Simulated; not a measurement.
Run report: FeHO2, single-point calculation (part 2 of 2)

FeHO2 (16 atoms in the cell); DFT, PBE, plane waves, PAW, Ueff = 4 eV on Fe d, spin-polarised; cutoff 420 eV, 5×15×10 k-mesh, Fermi–Dirac smearing of 0.05 eV, collinear spins. The run did not end well.

Geometry of the input (Å; fractional positions):
```
10.0000  0.0000  0.0000
0.0000  3.0300  0.0000
0.0000  0.0000  4.6400
Fe 0.6610  0.2500  0.8537
Fe 0.3390  0.7500  0.1463
Fe 0.8390  0.7500  0.3537
Fe 0.1610  0.2500  0.6463
H  0.0000  0.0000  0.0000
H  0.0000  0.5000  0.0000
H  0.5000  0.0000  0.5000
H  0.5000  0.5000  0.5000
O  0.2780  0.2500  -0.0558
O  0.7220  0.7500  1.0558
O  0.2220  0.7500  0.4442
O  0.7780  0.2500  0.5558
O  0.4613  0.2500  0.3087
O  0.5387  0.7500  0.6913
O  0.0387  0.7500  -0.1913
O  0.9613  0.2500  1.1913
```

The program's output, continued:
```
SCF iter  49: F=—  HF=-22523.527809 eV  |F-HF|=—  |Δ(HF+E_count)|=   8.22e-3  Δρ=2.24e-3 (↑2.24e-3 ↓1.79e-3)  dr2=8.48e-4  dr2_m=4.76e-3  M=11.524 μB ∫|m|=11.537 μB  β_m=0.24  ethr=5.91e-8  ⟨swp⟩=4.5  Hψ=61198  notcnv=0  defer=3794
SCF iter  50: F=—  HF=-22523.535509 eV  |F-HF|=—  |Δ(HF+E_count)|=   7.70e-3  Δρ=1.47e-3 (↑1.47e-3 ↓1.19e-3)  dr2=3.40e-4  dr2_m=2.10e-3  M=11.177 μB ∫|m|=11.191 μB  β_m=0.10  ethr=5.91e-8  ⟨swp⟩=3.9  Hψ=58203  notcnv=0  defer=3663
SCF iter  51: F=—  HF=-22523.548664 eV  |F-HF|=—  |Δ(HF+E_count)|=   1.32e-2  Δρ=1.50e-3 (↑1.50e-3 ↓1.36e-3)  dr2=2.21e-4  dr2_m=2.44e-3  M=10.574 μB ∫|m|=10.592 μB  β_m=0.94  ethr=5.91e-8  ⟨swp⟩=3.9  Hψ=64318  notcnv=0  defer=3686
SCF iter  52: F=—  HF=-22523.520910 eV  |F-HF|=—  |Δ(HF+E_count)|=   2.78e-2  Δρ=2.65e-3 (↑2.65e-3 ↓2.42e-3)  dr2=5.82e-4  dr2_m=7.66e-3  M=11.772 μB ∫|m|=11.786 μB  β_m=0.97  ethr=5.91e-8  ⟨swp⟩=4.7  Hψ=70975  notcnv=0  defer=3753  recentre
SCF iter  53: F=—  HF=-22523.537276 eV  |F-HF|=—  |Δ(HF+E_count)|=   1.64e-2  Δρ=1.18e-3 (↑1.00e-3 ↓1.18e-3)  dr2=1.94e-4  dr2_m=1.42e-3  M=11.104 μB ∫|m|=11.118 μB  β_m=0.98  ethr=5.91e-8  ⟨swp⟩=4.0  Hψ=67504  notcnv=0  defer=3678
SCF iter  54: F=—  HF=-22523.532374 eV  |F-HF|=—  |Δ(HF+E_count)|=   4.90e-3  Δρ=1.22e-3 (↑1.22e-3 ↓1.11e-3)  dr2=1.32e-4  dr2_m=1.62e-3  M=11.373 μB ∫|m|=11.386 μB  β_m=0.99  ethr=5.91e-8  ⟨swp⟩=3.5  Hψ=52191  notcnv=0  defer=3664
SCF iter  55: F=—  HF=-22523.532313 eV  |F-HF|=—  |Δ(HF+E_count)|=   6.09e-5  Δρ=1.08e-3 (↑1.04e-3 ↓1.08e-3)  dr2=8.09e-5  dr2_m=1.37e-3  M=11.382 μB ∫|m|=11.395 μB  β_m=1.00  ethr=5.91e-8  ⟨swp⟩=2.3  Hψ=32269  notcnv=0  defer=3660
SCF iter  56: F=—  HF=-22523.532302 eV  |F-HF|=—  |Δ(HF+E_count)|=   1.17e-5  Δρ=1.09e-3 (↑1.03e-3 ↓1.09e-3)  dr2=8.33e-5  dr2_m=1.36e-3  M=11.382 μB ∫|m|=11.395 μB  β_m=1.00  ethr=5.91e-8  ⟨swp⟩=1.0  Hψ=20227  notcnv=0  defer=3660
SCF iter  57: F=—  HF=-22523.533609 eV  |F-HF|=—  |Δ(HF+E_count)|=   1.31e-3  Δρ=1.06e-3 (↑9.66e-4 ↓1.06e-3)  dr2=8.78e-5  dr2_m=1.25e-3  M=11.310 μB ∫|m|=11.324 μB  β_m=0.03  ethr=5.91e-8  ⟨swp⟩=2.6  Hψ=38055  notcnv=0  defer=3660
SCF iter  58: F=—  HF=-22523.534281 eV  |F-HF|=—  |Δ(HF+E_count)|=   6.73e-4  Δρ=1.11e-3 (↑1.02e-3 ↓1.11e-3)  dr2=8.80e-5  dr2_m=1.39e-3  M=11.269 μB ∫|m|=11.283 μB  β_m=0.08  ethr=5.91e-8  ⟨swp⟩=2.2  Hψ=36701  notcnv=0  defer=3660
SCF iter  59: F=—  HF=-22523.536262 eV  |F-HF|=—  |Δ(HF+E_count)|=   1.98e-3  Δρ=1.05e-3 (↑8.67e-4 ↓1.05e-3)  dr2=1.23e-4  dr2_m=1.10e-3  M=11.161 μB ∫|m|=11.175 μB  β_m=0.29  ethr=5.91e-8  ⟨swp⟩=3.0  Hψ=42799  notcnv=0  defer=3660
SCF iter  60: F=—  HF=-22523.545786 eV  |F-HF|=—  |Δ(HF+E_count)|=   9.52e-3  Δρ=1.52e-3 (↑1.49e-3 ↓1.52e-3)  dr2=2.76e-4  dr2_m=2.66e-3  M=10.694 μB ∫|m|=10.711 μB  β_m=0.25  ethr=5.91e-8  ⟨swp⟩=4.0  Hψ=62403  notcnv=0  defer=3655  recentre
SCF iter  61: F=—  HF=-22523.528511 eV  |F-HF|=—  |Δ(HF+E_count)|=   1.73e-2  Δρ=1.32e-3 (↑1.25e-3 ↓1.32e-3)  dr2=1.33e-4  dr2_m=1.98e-3  M=11.566 μB ∫|m|=11.580 μB  β_m=0.09  ethr=5.91e-8  ⟨swp⟩=4.0  Hψ=66989  notcnv=0  defer=3671
SCF iter  62: F=—  HF=-22523.534672 eV  |F-HF|=—  |Δ(HF+E_count)|=   6.16e-3  Δρ=1.09e-3 (↑1.05e-3 ↓1.09e-3)  dr2=1.28e-4  dr2_m=1.37e-3  M=11.246 μB ∫|m|=11.260 μB  β_m=0.12  ethr=5.91e-8  ⟨swp⟩=3.9  Hψ=61327  notcnv=0  defer=3644
SCF iter  63: F=—  HF=-22523.546999 eV  |F-HF|=—  |Δ(HF+E_count)|=   1.23e-2  Δρ=1.63e-3 (↑1.56e-3 ↓1.63e-3)  dr2=2.10e-4  dr2_m=3.09e-3  M=10.638 μB ∫|m|=10.655 μB  β_m=0.17  ethr=5.91e-8  ⟨swp⟩=4.0  Hψ=64327  notcnv=0  defer=3654
SCF iter  64: F=—  HF=-22523.549226 eV  |F-HF|=—  |Δ(HF+E_count)|=   2.23e-3  Δρ=1.84e-3 (↑1.84e-3 ↓1.70e-3)  dr2=3.22e-4  dr2_m=3.72e-3  M=10.540 μB ∫|m|=10.559 μB  β_m=0.25  ethr=5.91e-8  ⟨swp⟩=2.9  Hψ=44342  notcnv=0  defer=3706
SCF iter  65: F=—  HF=-22523.541085 eV  |F-HF|=—  |Δ(HF+E_count)|=   8.14e-3  Δρ=1.37e-3 (↑1.37e-3 ↓1.37e-3)  dr2=1.52e-4  dr2_m=2.25e-3  M=10.914 μB ∫|m|=10.929 μB  β_m=0.69  ethr=5.91e-8  ⟨swp⟩=4.0  Hψ=57942  notcnv=0  defer=3706
SCF iter  66: F=—  HF=-22523.537392 eV  |F-HF|=—  |Δ(HF+E_count)|=   3.69e-3  Δρ=1.24e-3 (↑1.23e-3 ↓1.24e-3)  dr2=1.09e-4  dr2_m=1.84e-3  M=11.094 μB ∫|m|=11.108 μB  β_m=0.11  ethr=5.91e-8  ⟨swp⟩=3.1  Hψ=47429  notcnv=0  defer=3679
SCF iter  67: F=—  HF=-22523.544954 eV  |F-HF|=—  |Δ(HF+E_count)|=   7.56e-3  Δρ=1.65e-3 (↑1.65e-3 ↓1.36e-3)  dr2=3.87e-4  dr2_m=2.61e-3  M=10.728 μB ∫|m|=10.745 μB  β_m=0.19  ethr=5.91e-8  ⟨swp⟩=4.1  Hψ=58452  notcnv=0  defer=3675
SCF iter  68: F=—  HF=-22523.561471 eV  |F-HF|=—  |Δ(HF+E_count)|=   1.65e-2  Δρ=3.10e-3 (↑3.10e-3 ↓2.49e-3)  dr2=1.36e-3  dr2_m=9.24e-3  M=10.074 μB ∫|m|=10.101 μB  β_m=0.96  ethr=5.91e-8  ⟨swp⟩=3.9  Hψ=64968  notcnv=0  defer=3832  recentre
SCF iter  69: F=—  HF=-22523.558235 eV  |F-HF|=—  |Δ(HF+E_count)|=   3.24e-3  Δρ=3.40e-3 (↑3.40e-3 ↓2.74e-3)  dr2=1.60e-3  dr2_m=1.12e-2  M=10.146 μB ∫|m|=10.172 μB  β_m=0.38  ethr=5.91e-8  ⟨swp⟩=2.3  Hψ=39657  notcnv=0  defer=3904
SCF iter  70: F=—  HF=-22523.549141 eV  |F-HF|=—  |Δ(HF+E_count)|=   9.09e-3  Δρ=1.89e-3 (↑1.89e-3 ↓1.36e-3)  dr2=1.12e-3  dr2_m=2.92e-3  M=10.554 μB ∫|m|=10.573 μB  β_m=0.20  ethr=5.91e-8  ⟨swp⟩=4.0  Hψ=58742  notcnv=0  defer=3904
SCF iter  71: F=—  HF=-22523.560441 eV  |F-HF|=—  |Δ(HF+E_count)|=   1.13e-2  Δρ=2.23e-3 (↑2.23e-3 ↓1.97e-3)  dr2=7.65e-4  dr2_m=5.13e-3  M=10.147 μB ∫|m|=10.171 μB  β_m=0.92  ethr=5.91e-8  ⟨swp⟩=4.2  Hψ=62252  notcnv=0  defer=3986
SCF iter  72: F=—  HF=-22523.530294 eV  |F-HF|=—  |Δ(HF+E_count)|=   3.01e-2  Δρ=1.65e-3 (↑1.65e-3 ↓1.15e-3)  dr2=6.67e-4  dr2_m=2.28e-3  M=11.479 μB ∫|m|=11.492 μB  β_m=1.00  ethr=5.91e-8  ⟨swp⟩=4.8  Hψ=69526  notcnv=0  defer=3990
SCF iter  73: F=—  HF=-22523.482758 eV  |F-HF|=—  |Δ(HF+E_count)|=   4.75e-2  Δρ=7.83e-3 (↑6.30e-3 ↓7.83e-3)  dr2=9.38e-3  dr2_m=5.94e-2  M=11.927 μB ∫|m|=11.942 μB  β_m=0.53  ethr=5.91e-8  ⟨swp⟩=4.0  Hψ=69858  notcnv=0  defer=3893  recentre
SCF iter  74: F=—  HF=-22523.531242 eV  |F-HF|=—  |Δ(HF+E_count)|=   4.85e-2  Δρ=1.11e-3 (↑1.07e-3 ↓1.11e-3)  dr2=8.18e-5  dr2_m=1.44e-3  M=11.443 μB ∫|m|=11.456 μB  β_m=0.76  ethr=5.91e-8  ⟨swp⟩=4.0  Hψ=66068  notcnv=0  defer=3834
SCF iter  75: F=—  HF=-22523.526568 eV  |F-HF|=—  |Δ(HF+E_count)|=   4.67e-3  Δρ=1.42e-3 (↑1.23e-3 ↓1.42e-3)  dr2=1.80e-4  dr2_m=2.13e-3  M=11.654 μB ∫|m|=11.667 μB  β_m=0.88  ethr=5.91e-8  ⟨swp⟩=3.5  Hψ=50624  notcnv=0  defer=3800
SCF iter  76: F=—  HF=-22523.529719 eV  |F-HF|=—  |Δ(HF+E_count)|=   3.15e-3  Δρ=1.16e-3 (↑9.98e-4 ↓1.16e-3)  dr2=1.24e-4  dr2_m=1.42e-3  M=11.522 μB ∫|m|=11.536 μB  β_m=0.23  ethr=5.91e-8  ⟨swp⟩=2.9  Hψ=45378  notcnv=0  defer=3782
SCF iter  77: F=—  HF=-22523.532889 eV  |F-HF|=—  |Δ(HF+E_count)|=   3.17e-3  Δρ=9.71e-4 (↑7.96e-4 ↓9.71e-4)  dr2=1.27e-4  dr2_m=9.38e-4  M=11.358 μB ∫|m|=11.372 μB  β_m=0.77  ethr=5.91e-8  ⟨swp⟩=3.0  Hψ=46312  notcnv=0  defer=3752
SCF iter  78: F=—  HF=-22523.541237 eV  |F-HF|=—  |Δ(HF+E_count)|=   8.35e-3  Δρ=1.24e-3 (↑9.31e-4 ↓1.24e-3)  dr2=3.52e-4  dr2_m=1.39e-3  M=10.918 μB ∫|m|=10.933 μB  β_m=0.88  ethr=5.91e-8  ⟨swp⟩=3.9  Hψ=61414  notcnv=0  defer=3716
SCF iter  79: F=—  HF=-22523.548194 eV  |F-HF|=—  |Δ(HF+E_count)|=   6.96e-3  Δρ=1.57e-3 (↑1.41e-3 ↓1.57e-3)  dr2=2.16e-4  dr2_m=2.69e-3  M=10.595 μB ∫|m|=10.613 μB  β_m=0.56  ethr=5.91e-8  ⟨swp⟩=3.9  Hψ=60875  notcnv=0  defer=3716
SCF iter  80: F=—  HF=-22523.540719 eV  |F-HF|=—  |Δ(HF+E_count)|=   7.47e-3  Δρ=1.28e-3 (↑1.05e-3 ↓1.28e-3)  dr2=2.13e-4  dr2_m=1.63e-3  M=10.939 μB ∫|m|=10.954 μB  β_m=0.19  ethr=5.91e-8  ⟨swp⟩=4.3  Hψ=61686  notcnv=0  defer=3710
SCF iter  81: F=—  HF=-22523.545164 eV  |F-HF|=—  |Δ(HF+E_count)|=   4.44e-3  Δρ=1.44e-3 (↑1.24e-3 ↓1.44e-3)  dr2=2.18e-4  dr2_m=2.17e-3  M=10.731 μB ∫|m|=10.748 μB  β_m=0.99  ethr=5.91e-8  ⟨swp⟩=3.3  Hψ=48670  notcnv=0  defer=3712
SCF iter  82: F=—  HF=-22523.548270 eV  |F-HF|=—  |Δ(HF+E_count)|=   3.11e-3  Δρ=1.65e-3 (↑1.50e-3 ↓1.65e-3)  dr2=2.17e-4  dr2_m=3.01e-3  M=10.588 μB ∫|m|=10.606 μB  β_m=0.99  ethr=5.91e-8  ⟨swp⟩=3.0  Hψ=43818  notcnv=0  defer=3719
SCF iter  83: F=—  HF=-22523.546743 eV  |F-HF|=—  |Δ(HF+E_count)|=   1.53e-3  Δρ=1.56e-3 (↑1.40e-3 ↓1.56e-3)  dr2=2.16e-4  dr2_m=2.65e-3  M=10.656 μB ∫|m|=10.674 μB  β_m=0.12  ethr=5.91e-8  ⟨swp⟩=2.3  Hψ=37653  notcnv=0  defer=3725
SCF iter  84: F=—  HF=-22523.543737 eV  |F-HF|=—  |Δ(HF+E_count)|=   3.01e-3  Δρ=1.20e-3 (↑1.09e-3 ↓1.20e-3)  dr2=1.60e-4  dr2_m=1.58e-3  M=10.800 μB ∫|m|=10.816 μB  β_m=0.06  ethr=5.91e-8  ⟨swp⟩=3.0  Hψ=43909  notcnv=0  defer=3723
SCF iter  85: F=—  HF=-22523.539226 eV  |F-HF|=—  |Δ(HF+E_count)|=   4.51e-3  Δρ=2.11e-3 (↑2.11e-3 ↓1.60e-3)  dr2=1.03e-3  dr2_m=3.97e-3  M=10.973 μB ∫|m|=10.989 μB  β_m=0.08  ethr=5.91e-8  ⟨swp⟩=3.0  Hψ=45550  notcnv=0  defer=3695  recentre
SCF iter  86: F=—  HF=-22523.537246 eV  |F-HF|=—  |Δ(HF+E_count)|=   1.98e-3  Δρ=1.46e-3 (↑1.46e-3 ↓1.32e-3)  dr2=2.11e-4  dr2_m=2.32e-3  M=11.096 μB ∫|m|=11.110 μB  β_m=0.07  ethr=5.91e-8  ⟨swp⟩=3.0  Hψ=44360  notcnv=0  defer=3691
SCF iter  87: F=—  HF=-22523.527870 eV  |F-HF|=—  |Δ(HF+E_count)|=   9.38e-3  Δρ=1.57e-3 (↑1.57e-3 ↓1.51e-3)  dr2=2.35e-4  dr2_m=2.87e-3  M=11.588 μB ∫|m|=11.601 μB  β_m=0.10  ethr=5.91e-8  ⟨swp⟩=4.0  Hψ=62333  notcnv=0  defer=3679
SCF iter  88: F=—  HF=-22523.540499 eV  |F-HF|=—  |Δ(HF+E_count)|=   1.26e-2  Δρ=1.55e-3 (↑1.55e-3 ↓1.32e-3)  dr2=2.77e-4  dr2_m=2.43e-3  M=10.939 μB ∫|m|=10.954 μB  β_m=0.03  ethr=5.91e-8  ⟨swp⟩=4.0  Hψ=66252  notcnv=0  defer=3644
SCF iter  89: F=—  HF=-22523.557008 eV  |F-HF|=—  |Δ(HF+E_count)|=   1.65e-2  Δρ=3.43e-3 (↑3.43e-3 ↓2.70e-3)  dr2=2.25e-3  dr2_m=1.09e-2  M=10.185 μB ∫|m|=10.209 μB  β_m=0.13  ethr=5.91e-8  ⟨swp⟩=4.0  Hψ=65707  notcnv=0  defer=3739  recentre
SCF iter  90: F=—  HF=-22523.538355 eV  |F-HF|=—  |Δ(HF+E_count)|=   1.87e-2  Δρ=1.80e-3 (↑1.80e-3 ↓1.43e-3)  dr2=5.96e-4  dr2_m=3.01e-3  M=11.028 μB ∫|m|=11.043 μB  β_m=0.31  ethr=5.91e-8  ⟨swp⟩=4.0  Hψ=66562  notcnv=0  defer=3775
SCF iter  91: F=—  HF=-22523.540182 eV  |F-HF|=—  |Δ(HF+E_count)|=   1.83e-3  Δρ=1.79e-3 (↑1.79e-3 ↓1.42e-3)  dr2=5.65e-4  dr2_m=3.00e-3  M=10.945 μB ∫|m|=10.960 μB  β_m=0.03  ethr=5.91e-8  ⟨swp⟩=2.5  Hψ=40864  notcnv=0  defer=3766
SCF iter  92: F=—  HF=-22523.542435 eV  |F-HF|=—  |Δ(HF+E_count)|=   2.25e-3  Δρ=2.34e-3 (↑2.34e-3 ↓1.77e-3)  dr2=1.12e-3  dr2_m=4.91e-3  M=10.806 μB ∫|m|=10.823 μB  β_m=0.05  ethr=5.91e-8  ⟨swp⟩=3.0  Hψ=45889  notcnv=0  defer=3766
SCF iter  93: F=—  HF=-22523.554402 eV  |F-HF|=—  |Δ(HF+E_count)|=   1.20e-2  Δρ=2.80e-3 (↑2.80e-3 ↓2.13e-3)  dr2=1.55e-3  dr2_m=6.99e-3  M=10.311 μB ∫|m|=10.333 μB  β_m=0.14  ethr=5.91e-8  ⟨swp⟩=4.0  Hψ=60914  notcnv=0  defer=3770
SCF iter  94: F=—  HF=-22523.529696 eV  |F-HF|=—  |Δ(HF+E_count)|=   2.47e-2  Δρ=2.29e-3 (↑2.29e-3 ↓1.60e-3)  dr2=1.27e-3  dr2_m=4.43e-3  M=11.463 μB ∫|m|=11.477 μB  β_m=0.12  ethr=5.91e-8  ⟨swp⟩=4.6  Hψ=69504  notcnv=0  defer=3845
SCF iter  95: F=—  HF=-22523.536047 eV  |F-HF|=—  |Δ(HF+E_count)|=   6.35e-3  Δρ=2.70e-3 (↑2.70e-3 ↓1.85e-3)  dr2=1.95e-3  dr2_m=5.99e-3  M=11.080 μB ∫|m|=11.095 μB  β_m=0.16  ethr=5.91e-8  ⟨swp⟩=3.3  Hψ=61704  notcnv=0  defer=3726
SCF iter  96: F=—  HF=-22523.533677 eV  |F-HF|=—  |Δ(HF+E_count)|=   2.37e-3  Δρ=2.66e-3 (↑2.66e-3 ↓1.65e-3)  dr2=2.50e-3  dr2_m=5.21e-3  M=11.221 μB ∫|m|=11.235 μB  β_m=0.04  ethr=5.91e-8  ⟨swp⟩=3.0  Hψ=44150  notcnv=0  defer=3721
SCF iter  97: F=—  HF=-22523.539340 eV  |F-HF|=—  |Δ(HF+E_count)|=   5.66e-3  Δρ=2.39e-3 (↑2.39e-3 ↓1.75e-3)  dr2=1.47e-3  dr2_m=4.95e-3  M=10.951 μB ∫|m|=10.967 μB  β_m=0.15  ethr=5.91e-8  ⟨swp⟩=3.7  Hψ=53043  notcnv=0  defer=3721
SCF iter  98: F=—  HF=-22523.522090 eV  |F-HF|=—  |Δ(HF+E_count)|=   1.72e-2  Δρ=2.80e-3 (↑2.80e-3 ↓2.30e-3)  dr2=1.07e-3  dr2_m=7.73e-3  M=11.744 μB ∫|m|=11.757 μB  β_m=0.05  ethr=5.91e-8  ⟨swp⟩=7.9  Hψ=146300  notcnv=0
SCF iter  99: F=—  HF=-22523.535864 eV  |F-HF|=—  |Δ(HF+E_count)|=   1.38e-2  Δρ=1.39e-3 (↑1.39e-3 ↓1.26e-3)  dr2=1.57e-4  dr2_m=2.14e-3  M=11.170 μB ∫|m|=11.184 μB  β_m=0.17  ethr=5.91e-8  ⟨swp⟩=5.0  Hψ=123680  notcnv=0
SCF iter 100: F=—  HF=-22523.553318 eV  |F-HF|=—  |Δ(HF+E_count)|=   1.75e-2  Δρ=1.76e-3 (↑1.63e-3 ↓1.76e-3)  dr2=2.10e-4  dr2_m=3.50e-3  M=10.390 μB ∫|m|=10.411 μB  β_m=0.54  ethr=5.91e-8  ⟨swp⟩=5.1  Hψ=127068  notcnv=0
```

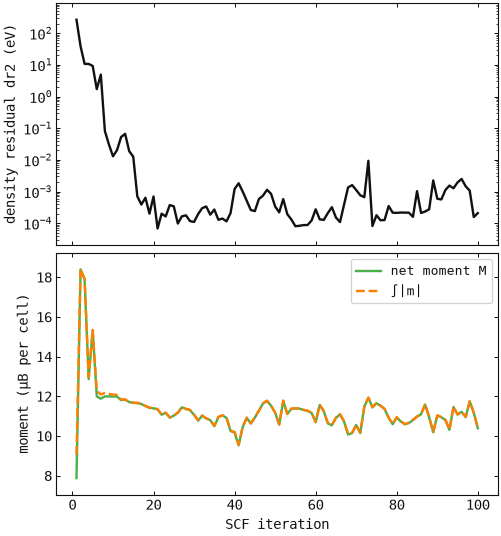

Fig. 1: Convergence of the self-consistent field: density residual dr2 and magnetic moment against the SCF iteration. The residual wanders between about 1.5 × 10⁻⁴ and 2.5 × 10⁻³ in the later steps with no lasting fall. The net moment doesn't settle. Over the last steps it still swings between 10.4 and 11.7 μB per cell.

```
Occupation matrices written to [file]
Error: did not converge after 100 iterations: onsite_residual = 3.59e-3 (threshold 1.00e-7), under the density mixer `msr1`, which `scf.mixing.algorithm: auto` chose by the deck's other keys (type `scf.mixing.algorithm: msr1` to keep it); raise `scf.max_iter`, which need not help a stalled SCF, or adjust the mixing (`scf.mixing`) or, under a smearing, its width (`scf.occupations.width`, in either direction: another width is another result); this SCF holds its density and magnetisation to the symmetry operations that it keeps, and cannot end on a state that breaks one of them: if the state sought breaks one, re-run with `crystal.symmetry.detect: false`, without `crystal.symmetry.time_reversal: true`, on a non-collinear deck whose state breaks time reversal, with `crystal.symmetry.time_reversal: false` beside it (there exact exchange or a DFT+U term alone can polarise the run; a magnetic state wants starting moments), where the deck allows it (that run may end on another state, and need not converge either); this run sums exchange and correlation on more points than the dense box has (`basis.xc_grid`), where a deck that converges on the dense box may not converge: try another level (where the key is left out runs that use forces, runs that use the stress, dielectric runs by a finite field, finite-displacement phonons, runs of phonons.displacement_patterns under a GGA or a meta-GGA, phonons by method: dfpt, dielectric runs by the response, runs on support functions, runs on PAW files under a meta-GGA or a hybrid on one, runs at kind: all_electron or under a hybrid on a GGA, runs under a text's formulas of a gradient, and runs on PAW files that evaluate rPW86 or Becke's exchange or LYP's correlation can take a finer level, which can go by the root key accuracy; a number is taken as typed), or, where it is served, `1`, the dense box, on which forces and the stress change with where the atoms sit on the grid; a lower level also moves a field's Born charges, by the response (dielectric, § Limitations, in the input reference) or by a finite field; under a meta-GGA, try another mixer (`scf.mixing.algorithm: anderson` or `broyden`); mind that the stability of the state on which such a run converges can go unchecked at the default of `scf.lower_state_search`; see `basis.xc_grid`, Limitations — the other mixer that `auto` picks from is left to try (`scf.mixing.algorithm: broyden`); it can need more iterations, either can converge an SCF that the other leaves open, and the two can end on different states; the input reference at `scf.mixing.algorithm` says more, and from which start to try it
```

Time and hardware: the run behind this (16 atoms in its input) lasted 2.6 min of wall time on 4 threads of AMD EPYC 9R45 (Zen 5), with a peak memory of 2.7 GiB. Command: `dft run input.yaml --threads 4 --pin off --max-ram 8192MiB --backend cpu --events-out ev --progress --plain --runs-dir out`. The host was shared, and the program was a development build.
